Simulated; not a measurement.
# Zr in Al(100), 2x2: scattering by a point defect, part 2 of 3

Wanted: the reflection from a plane of defects, Zr in Al(100), 2x2, and the resistivity it implies.

unnamed code; plane-wave DFT, PBE, PAW files; ballistic transport by layer matching (Landauer), zero bias; PAW set soft_1 (the session's first sound run).

So far, resistivity per at.% scaled from this dense plane, with the factor 3/4 for isotropic scattering (µΩ cm): step 3 (resistance at ideal sites) 5.77.

## (4) Relaxing the neighbours

The neighbours of the defect are let go while the lead's layers stay on their sites, since a lead must repeat to 0.01 Å.

This step: plane-wave DFT, PBE, PAW files; relaxation with the lead's layers held; PAW set soft_1.

The input, input.yaml:

```yaml
crystal:
  lattice:
    - [5.7246940741, 0.0, 0.0]
    - [0.0, 5.7246940741, 0.0]
    - [0.0, 0.0, 24.28782]
  atoms:
    - { symbol: Al, position: [0.0, 0.0, 0.0416666667] }
    - { symbol: Al, position: [0.0, 0.5, 0.0416666667] }
    - { symbol: Al, position: [0.5, 0.0, 0.0416666667] }
    - { symbol: Al, position: [0.5, 0.5, 0.0416666667] }
    - { symbol: Al, position: [0.25, 0.25, 0.125] }
    - { symbol: Al, position: [0.25, 0.75, 0.125] }
    - { symbol: Al, position: [0.75, 0.25, 0.125] }
    - { symbol: Al, position: [0.75, 0.75, 0.125] }
    - { symbol: Al, position: [0.0, 0.0, 0.2083333333] }
    - { symbol: Al, position: [0.0, 0.5, 0.2083333333] }
    - { symbol: Al, position: [0.5, 0.0, 0.2083333333] }
    - { symbol: Al, position: [0.5, 0.5, 0.2083333333] }
    - { symbol: Al, position: [0.25, 0.25, 0.2916666667] }
    - { symbol: Al, position: [0.25, 0.75, 0.2916666667] }
    - { symbol: Al, position: [0.75, 0.25, 0.2916666667] }
    - { symbol: Al, position: [0.75, 0.75, 0.2916666667] }
    - { symbol: Al, position: [0.0, 0.0, 0.375] }
    - { symbol: Al, position: [0.0, 0.5, 0.375] }
    - { symbol: Al, position: [0.5, 0.0, 0.375] }
    - { symbol: Al, position: [0.5, 0.5, 0.375] }
    - { symbol: Al, position: [0.25, 0.25, 0.4583333333] }
    - { symbol: Al, position: [0.25, 0.75, 0.4583333333] }
    - { symbol: Al, position: [0.75, 0.25, 0.4583333333] }
    - { symbol: Al, position: [0.75, 0.75, 0.4583333333] }
    - { symbol: Zr, position: [0.0, 0.0, 0.5416666667] }
    - { symbol: Al, position: [0.0, 0.5, 0.5416666667] }
    - { symbol: Al, position: [0.5, 0.0, 0.5416666667] }
    - { symbol: Al, position: [0.5, 0.5, 0.5416666667] }
    - { symbol: Al, position: [0.25, 0.25, 0.625] }
    - { symbol: Al, position: [0.25, 0.75, 0.625] }
    - { symbol: Al, position: [0.75, 0.25, 0.625] }
    - { symbol: Al, position: [0.75, 0.75, 0.625] }
    - { symbol: Al, position: [0.0, 0.0, 0.7083333333] }
    - { symbol: Al, position: [0.0, 0.5, 0.7083333333] }
    - { symbol: Al, position: [0.5, 0.0, 0.7083333333] }
    - { symbol: Al, position: [0.5, 0.5, 0.7083333333] }
    - { symbol: Al, position: [0.25, 0.25, 0.7916666667] }
    - { symbol: Al, position: [0.25, 0.75, 0.7916666667] }
    - { symbol: Al, position: [0.75, 0.25, 0.7916666667] }
    - { symbol: Al, position: [0.75, 0.75, 0.7916666667] }
    - { symbol: Al, position: [0.0, 0.0, 0.875] }
    - { symbol: Al, position: [0.0, 0.5, 0.875] }
    - { symbol: Al, position: [0.5, 0.0, 0.875] }
    - { symbol: Al, position: [0.5, 0.5, 0.875] }
    - { symbol: Al, position: [0.25, 0.25, 0.9583333333] }
    - { symbol: Al, position: [0.25, 0.75, 0.9583333333] }
    - { symbol: Al, position: [0.75, 0.25, 0.9583333333] }
    - { symbol: Al, position: [0.75, 0.75, 0.9583333333] }
kpoints:
  mp_grid: { grid: [4, 4, 1] }
hamiltonian:
  xc: pbe
  pseudopotentials: { kind: paw, paw: { folder: soft_1 } }
scf:
  occupations: { method: fermi_dirac, width: 0.1 }
relax:
  f_tol: 0.03
  max_steps: 40
  constraints:
    - { sites: [0, 1, 2, 3, 4, 5, 6, 7, 8, 9, 10, 11, 36, 37, 38, 39, 40, 41, 42, 43, 44, 45, 46, 47] }
```

Launch:

```
dft run input.yaml --threads 4 --pin off --max-ram 15360MiB --backend cpu --events-out ev --progress --plain --runs-dir out
```

Numbers of over 12 decimals in the logs are rounded to 6 here.

Output:

```text
Warning: crystal.symmetry: narrowed to the stabiliser of the relax constraints — unitary ops 16 → 8; lowered at sites 12, 13, 14, 15, 36, 37, 38, 39 (the operations that carried what is held of a site onto what its image site leaves free; the constrained walk keeps no symmetry that its constraints do not admit)
[...]
Crystal: 48 atoms, lattice volume = 795.963 Å³
Basis set: ecut = 420 eV, 15629 PW (Γ), exchange–correlation on 80×80×360 points (8 copies of the dense FFT grid, shifted against one another)
Bands: 125, of which v1, the nominal top of the filled ones, is band 77 counted from 1 (76 counted from 0)
Symmetry: 8 space group operations
k-points: 6 of 16
[...]
SCF iter   1: F=—  HF=-29459.612107 eV  |F-HF|=—  |Δ(HF+E_count)|=         —  Δρ=4.21e-2  dr2=5.70e2  ethr=3.10e-3  ⟨swp⟩=6.2  Hψ=3579  notcnv=0  defer=11
[...]
SCF iter   7: F=-29447.877755 eV  HF=-29447.877757 eV  |F-HF|=1.70e-6  |Δ(HF+E_count)|=   1.49e-5  Δρ=1.19e-5  dr2=2.43e-6  ethr=1.47e-8  ⟨swp⟩=4.0  Hψ=1785  notcnv=0
SCF 1 converged in 7 iterations: F = -29447.877755 eV  dr2 = 2.43e-6
[...]
relax step   1: F+E_penalty+E_count = -29447.87775533 eV  Δ(F+E_penalty+E_count) = +0.000e0 eV  max|allowed force component| = 2.054e-1 eV/Å  Δτ_max = 0.0000 Å  (7 SCF iters, dr2 threshold 2.25e-5 eV, accepted)
[...]
iter 1 solved again at ethr=1.38e-3 eV; its pass at ethr=3.10e-3 eV (dr2=2.11e0 eV) is discarded
[...]
SCF iter   6: F=-29447.914002 eV  HF=-29447.914002 eV  |F-HF|=2.91e-7  |Δ(HF+E_count)|=   9.69e-7  Δρ=3.09e-6  dr2=3.41e-7  ethr=1.72e-9  ⟨swp⟩=4.0  Hψ=1809  notcnv=0
SCF 2 converged in 6 iterations: F = -29447.914002 eV  dr2 = 3.41e-7
relax step   2: F+E_penalty+E_count = -29447.91400192 eV  Δ(F+E_penalty+E_count) = -3.625e-2 eV  max|allowed force component| = 1.345e-1 eV/Å  Δτ_max = 0.0913 Å  (6 SCF iters, dr2 threshold 2.64e-6 eV, accepted)
SCF iter   1: F=—  HF=-29447.952167 eV  |F-HF|=—  |Δ(HF+E_count)|=         —  Δρ=1.51e-3  dr2=2.98e-1  ethr=2.06e-3  ⟨swp⟩=3.3  Hψ=1241  notcnv=0  defer=68
[...]
SCF iter   6: F=-29447.939931 eV  HF=-29447.939931 eV  |F-HF|=2.86e-9  |Δ(HF+E_count)|=   1.56e-8  Δρ=7.69e-7  dr2=5.71e-9  ethr=5.48e-10  ⟨swp⟩=2.2  Hψ=2006  notcnv=0
SCF 3 converged in 6 iterations: F = -29447.939931 eV  dr2 = 5.71e-9
relax step   3: F+E_penalty+E_count = -29447.93993081 eV  Δ(F+E_penalty+E_count) = -2.593e-2 eV  max|allowed force component| = 3.103e-2 eV/Å  Δτ_max = 0.0383 Å  (6 SCF iters, dr2 threshold 1.13e-6 eV, accepted)
SCF iter   1: F=—  HF=-29447.940380 eV  |F-HF|=—  |Δ(HF+E_count)|=         —  Δρ=5.12e-5  dr2=8.04e-5  ethr=9.18e-6  ⟨swp⟩=1.7  Hψ=947  notcnv=0  defer=65
[...]
SCF iter   6: F=-29447.940224 eV  HF=-29447.940224 eV  |F-HF|=0.00e0  |Δ(HF+E_count)|=    0.00e0  Δρ=2.51e-8  dr2=8.02e-12  ethr=1.00e-12  ⟨swp⟩=2.0  Hψ=1475  notcnv=0
SCF 4 converged in 6 iterations: F = -29447.940224 eV  dr2 = 8.02e-12
relax step   4: F+E_penalty+E_count = -29447.94022368 eV  Δ(F+E_penalty+E_count) = -2.929e-4 eV  max|allowed force component| = 1.622e-2 eV/Å  Δτ_max = 0.0042 Å  (6 SCF iters, accepted)
SCF converged after 6 iterations
Free energy (F): -29447.940224 eV
[...]
Internal energy: -29447.234939 eV  (E = F + TS)
E sigma→0 (E₀):  -29447.587581 eV
Entropy (-TS):   -0.705284 eV (-14.693 meV/atom)
Fermi energy:    8.055596 eV
[...]
--- Forces (eV/Å), atoms counted from 1 ---
  atom   1  Al    -0.00000000     0.00000000    -0.00314619
  atom   2  Al    -0.00000000     0.00000000    -0.00228870
  atom   3  Al    -0.00000000     0.00000000    -0.00228870
  atom   4  Al     0.00000000     0.00000000    -0.00386814
  atom   5  Al    -0.05365350    -0.05365350     0.00108115
  atom   6  Al    -0.05365350     0.05365350     0.00108115
  atom   7  Al     0.05365350    -0.05365350     0.00108115
  atom   8  Al     0.05365350     0.05365350     0.00108115
  atom   9  Al    -0.00000000     0.00000000    -0.16476050
  atom  10  Al     0.00000000     0.00000000    -0.05076058
  atom  11  Al    -0.00000000     0.00000000    -0.05076058
  atom  12  Al    -0.00000000     0.00000000    -0.01266792
  atom  13  Al    -0.00343097    -0.00343097     0.00110862
  atom  14  Al    -0.00343097     0.00343097     0.00110862
  atom  15  Al     0.00343097    -0.00343097     0.00110862
  atom  16  Al     0.00343097     0.00343097     0.00110862
  atom  17  Al     0.00000000     0.00000000     0.01150164
  atom  18  Al    -0.00000000     0.00000000     0.00141454
  atom  19  Al     0.00000000     0.00000000     0.00141454
  atom  20  Al    -0.00000000     0.00000000    -0.01621560
  atom  21  Al    -0.00011330    -0.00011330     0.00087006
  atom  22  Al    -0.00011330     0.00011330     0.00087006
  atom  23  Al     0.00011330    -0.00011330     0.00087006
  atom  24  Al     0.00011330     0.00011330     0.00087006
  atom  25  Zr     0.00000000     0.00000000    -0.00207369
  atom  26  Al     0.00000000     0.00000000    -0.00072667
  atom  27  Al     0.00000000     0.00000000    -0.00072667
  atom  28  Al    -0.00000000     0.00000000     0.00053513
  atom  29  Al    -0.00041481    -0.00041481    -0.00005209
  atom  30  Al    -0.00041481     0.00041481    -0.00005209
  atom  31  Al     0.00041481    -0.00041481    -0.00005209
  atom  32  Al     0.00041481     0.00041481    -0.00005209
  atom  33  Al    -0.00000000     0.00000000    -0.00683890
  atom  34  Al    -0.00000000     0.00000000    -0.00116182
  atom  35  Al     0.00000000     0.00000000    -0.00116182
  atom  36  Al     0.00000000     0.00000000     0.01012250
  atom  37  Al    -0.05450919    -0.05450919     0.02403393
  atom  38  Al    -0.05450919     0.05450919     0.02403393
  atom  39  Al     0.05450919    -0.05450919     0.02403393
  atom  40  Al     0.05450919     0.05450919     0.02403393
  atom  41  Al     0.00000000     0.00000000     0.11335639
  atom  42  Al     0.00000000     0.00000000     0.02720294
  atom  43  Al    -0.00000000     0.00000000     0.02720294
  atom  44  Al     0.00000000     0.00000000     0.01873152
  atom  45  Al    -0.05368689    -0.05368689    -0.00005128
  atom  46  Al    -0.05368689     0.05368689    -0.00005128
  atom  47  Al     0.05368689    -0.05368689    -0.00005128
  atom  48  Al     0.05368689     0.05368689    -0.00005128
  max |Σ_I F_I| component: 2.81e-6 eV/Å
--- Relaxed structure (4 steps of the walk, 4 accepted, 0 SCFs on fresh bases) ---
  F+E_penalty+E_count = -29447.94022368 eV   max|allowed force component| = 1.622e-2 eV/Å
  atoms:
    - { symbol: Al, position: [0.0, 0.0, 0.041667] }
    - { symbol: Al, position: [0.0, 0.500000, 0.041667] }
    - { symbol: Al, position: [0.500000, 0.0, 0.041667] }
    - { symbol: Al, position: [0.500000, 0.500000, 0.041667] }
    - { symbol: Al, position: [0.250000, 0.250000, 0.125000] }
    - { symbol: Al, position: [0.250000, 0.750000, 0.125000] }
    - { symbol: Al, position: [0.750000, 0.250000, 0.125000] }
    - { symbol: Al, position: [0.750000, 0.750000, 0.125000] }
    - { symbol: Al, position: [0.0, 0.0, 0.208333] }
    - { symbol: Al, position: [0.0, 0.500000, 0.208333] }
    - { symbol: Al, position: [0.500000, 0.0, 0.208333] }
    - { symbol: Al, position: [0.500000, 0.500000, 0.208333] }
    - { symbol: Al, position: [0.248597, 0.248597, 0.291317] }
    - { symbol: Al, position: [0.248597, 0.751403, 0.291317] }
    - { symbol: Al, position: [0.751403, 0.248597, 0.291317] }
    - { symbol: Al, position: [0.751403, 0.751403, 0.291317] }
    - { symbol: Al, position: [0, 0.0, 0.374820] }
    - { symbol: Al, position: [0, 0.500000, 0.373887] }
    - { symbol: Al, position: [0.500000, 0.0, 0.373887] }
    - { symbol: Al, position: [0.500000, 0.500000, 0.372615] }
    - { symbol: Al, position: [0.253325, 0.253325, 0.456445] }
    - { symbol: Al, position: [0.253325, 0.746675, 0.456445] }
    - { symbol: Al, position: [0.746675, 0.253325, 0.456445] }
    - { symbol: Al, position: [0.746675, 0.746675, 0.456445] }
    - { symbol: Zr, position: [0, 0.0, 0.541531] }
    - { symbol: Al, position: [0, 0.500000, 0.541515] }
    - { symbol: Al, position: [0.500000, 0.0, 0.541515] }
    - { symbol: Al, position: [0.500000, 0.500000, 0.541551] }
    - { symbol: Al, position: [0.253159, 0.253159, 0.626631] }
    - { symbol: Al, position: [0.253159, 0.746841, 0.626631] }
    - { symbol: Al, position: [0.746841, 0.253159, 0.626631] }
    - { symbol: Al, position: [0.746841, 0.746841, 0.626631] }
    - { symbol: Al, position: [0, 0.0, 0.708505] }
    - { symbol: Al, position: [0, 0.500000, 0.709163] }
    - { symbol: Al, position: [0.500000, 0.0, 0.709163] }
    - { symbol: Al, position: [0.500000, 0.500000, 0.710137] }
    - { symbol: Al, position: [0.250000, 0.250000, 0.791667] }
    - { symbol: Al, position: [0.250000, 0.750000, 0.791667] }
    - { symbol: Al, position: [0.750000, 0.250000, 0.791667] }
    - { symbol: Al, position: [0.750000, 0.750000, 0.791667] }
    - { symbol: Al, position: [0.0, 0.0, 0.875000] }
    - { symbol: Al, position: [0.0, 0.500000, 0.875000] }
    - { symbol: Al, position: [0.500000, 0.0, 0.875000] }
    - { symbol: Al, position: [0.500000, 0.500000, 0.875000] }
    - { symbol: Al, position: [0.250000, 0.250000, 0.958333] }
    - { symbol: Al, position: [0.250000, 0.750000, 0.958333] }
    - { symbol: Al, position: [0.750000, 0.250000, 0.958333] }
    - { symbol: Al, position: [0.750000, 0.750000, 0.958333] }
```

The job ended after 43 s (4 threads of Arm Neoverse V2, shared host; peak memory 2 GiB; 2.7 min of CPU time).

Step by step:

```
step  energy less that of the first step (eV)  largest force component (eV/Å)
   1                                   0.0000                          0.2054
   2                                  -0.0362                          0.1345
   3                                  -0.0622                          0.0310
   4                                  -0.0625                          0.0162
```

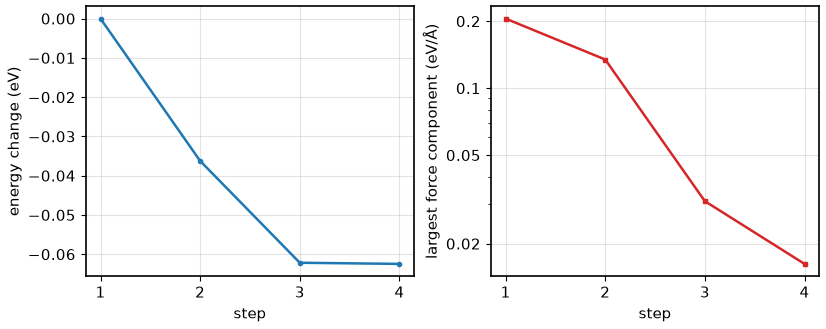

Energy and largest force along the relaxation.

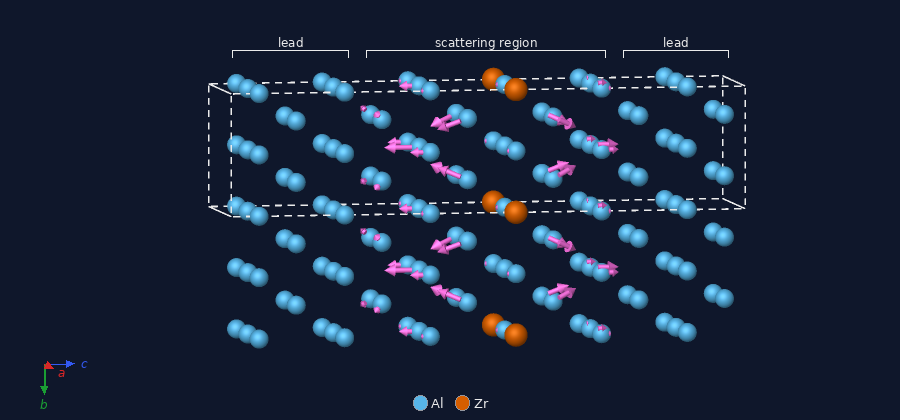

Displacements in the relaxation, exaggerated; the longest in the cell stands for 0.06 Å. 1×2×1 cells are drawn. Some periodic images of atoms are drawn too.

The atoms that moved most (Å):

```
atom      dx      dy      dz  length
Al20   0.000   0.000  -0.058   0.058
Al21   0.019   0.019  -0.046   0.053
Al23  -0.019   0.019  -0.046   0.053
Al22   0.019  -0.019  -0.046   0.053
Al24  -0.019  -0.019  -0.046   0.053
Al32  -0.018  -0.018   0.040   0.047
Al31  -0.018   0.018   0.040   0.047
Al30   0.018  -0.018   0.040   0.047
```

This step gave:

- free energy: -29447.9402 eV
- energy at zero smearing: -29447.5876 eV
- Fermi energy: 8.056 eV

The largest force component on a free atom ends at 0.016 eV/Å, under the tolerance of 0.03, after 4 steps.

[end of part 2 of 3]

[Logs are printed without paths, hosts, clocks, repeated set-up lines and the standing remarks that a program may print on its own settings, such as how far it seeks lower states.]

[Hosts, paths, dates, database ids (printed as entryN), source tags and the programs' standing remarks are cut or masked in the printed files.]
